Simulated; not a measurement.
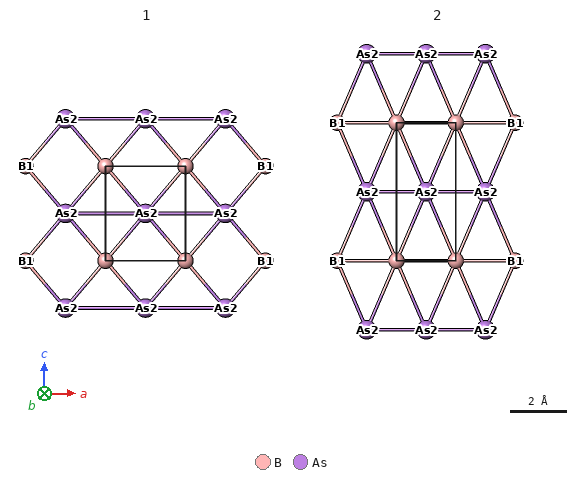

Two geometries of a crystal of BAs (a generated structure, set up in Pmmm), drawn at one scale. One is the start of a relaxation, the other its converged end. The picture is a ball-and-stick view of the cell of the calculation, seen along the b axis.

Theory: Kohn-Sham DFT of a periodic cell, PBEsol0, built-in PAW. (plane-wave cutoff 420 eV; k-point mesh 6 × 4 × 3; occupations fermi-dirac; smearing width 0.05 eV; no spin polarisation; cell and atoms relaxed; force threshold 0.01 eV/Å; at most 40 steps)

Which of the two is the end point?

Structure 1 is the relaxed one. The run lets cell and atoms move. No atom moves by more than 0.005 Å relative to the cell. The drawn cell changes as follows: a 2.128 → 2.869 Å (+34.8 %), b 3.174 → 2.513 Å (−20.8 %), c 4.951 → 3.394 Å (−31.5 %); the volume changes by −26.8 %. Near-neighbour distances that change, for instance: B1–B1 2.128 → 2.869 Å, As2–As2 2.128 → 2.869 Å, As2–As2 (another image) 3.174 → 2.513 Å, B1–B1 (another image) 3.174 → 2.513 Å. The space group stays Pmmm (No. 47). After 16 accepted moves (19 points after the start) the energy has fallen by 1129 meV per atom. All forces vanish by symmetry, so only the cell relaxes. The pressure goes from 4.13 to 0.01 GPa. The line search rejected the trial step at point 11 of the run, counted from 0. At 2 points the geometry stayed and the basis and grid were re-selected for the new cell (energy shift of 32.7 meV per atom at most each time).

Limits of the set-up: the k-point mesh may be coarse for a cell with partly filled bands.

Timing: the PBEsol0 cell relaxation behind this (2 atoms in its input) took 2.1 min of wall time on one NVIDIA H100 GPU, with 2 threads of AMD EPYC 7R13 (Zen 3). The host was shared, so the time is rough. The program was a development build.
